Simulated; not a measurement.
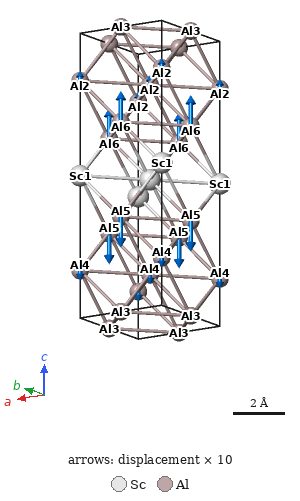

This is a relaxation of crystalline ScAl5 (a generated structure, set up in Cmmm) (coarse preliminary run). The starting structure is drawn; blue arrows show the displacements (the part carried along by the change of the cell is left out), 10 times their true length.

A ball-and-stick model of the conventional cell (2 times the calculation's cell), seen from a free direction. Lengths and directions refer to the drawn axes.

Theory: DFT PBE, scalar-relativistic, plane waves, PAW.

Input
```yaml
crystal:
  lattice:
    - [1.95212732, -2.11145021, 0.0]
    - [1.95212732, 2.11145021, 0.0]
    - [0.0, 0.0, 11.71276393]
  atoms:
    - { symbol: Sc, position: [0.0, 0.0, 0.5] }
    - { symbol: Al, position: [0.0, 0.0, 0.83333333] }
    - { symbol: Al, position: [0.5, 0.5, 0.0] }
    - { symbol: Al, position: [0.0, 0.0, 0.16666667] }
    - { symbol: Al, position: [0.5, 0.5, 0.33333333] }
    - { symbol: Al, position: [0.5, 0.5, 0.66666667] }
basis:
  ecutwfc: 420
kpoints:
  mp_grid: { grid: [6, 6, 2] }
hamiltonian:
  xc: pbe
scf:
  occupations: { method: gaussian, width: 0.1 }
  lower_state_search: "off"
output:
  forces: true
  stress: true
  eigenvalues: true
relax:
  adjacent_minimum: "off"
  f_tol: 0.04
  max_steps: 70
  cell: { stress_tol: 0.4 }
```

Command:
```bash
dft run input.yaml --threads 1 --pin off --max-ram 2560MiB --backend cpu --events-out ev --progress --plain --runs-dir out
```

### Atoms of which element are displaced furthest, and by how much?

Aluminium: up to 0.13 Å, against 0.00 Å for scandium.

### Describe the change and its energy.

The largest moves relative to the cell, 0.13 Å, are those of Al5 and Al6. Al5 goes along −c. Sc stays in place. The volume changes by +8.3 %, with a 3.904 → 4.116 Å (+5.4 %), b 4.223 → 4.104 Å (−2.8 %), c 11.713 → 12.383 Å (+5.7 %). Near-neighbour distances that change, for instance: Sc1–Al5 2.761 → 3.006 Å, Al2–Al3 2.761 → 2.887 Å, Sc1–Al5 (another image) 2.876 → 3.002 Å, Al2–Al6 2.761 → 2.853 Å. The space group, which depends on the tolerance, stays Cmmm (No. 65). After 3 accepted moves (4 points after the start) the energy has fallen by 0.453 eV per cell of the calculation. Largest force component: 0.85 eV/Å at the start, 0.018 eV/Å at the end. The pressure goes from 8.91 to 0.16 GPa. At 1 point the geometry stayed and the basis and grid were re-selected for the new cell (energy shift of 6.8 meV per cell of the calculation at most each time). The run took 28 s on 1 thread of AMD EPYC (Zen 3), with other jobs on the host, peak memory 0.4 GiB.
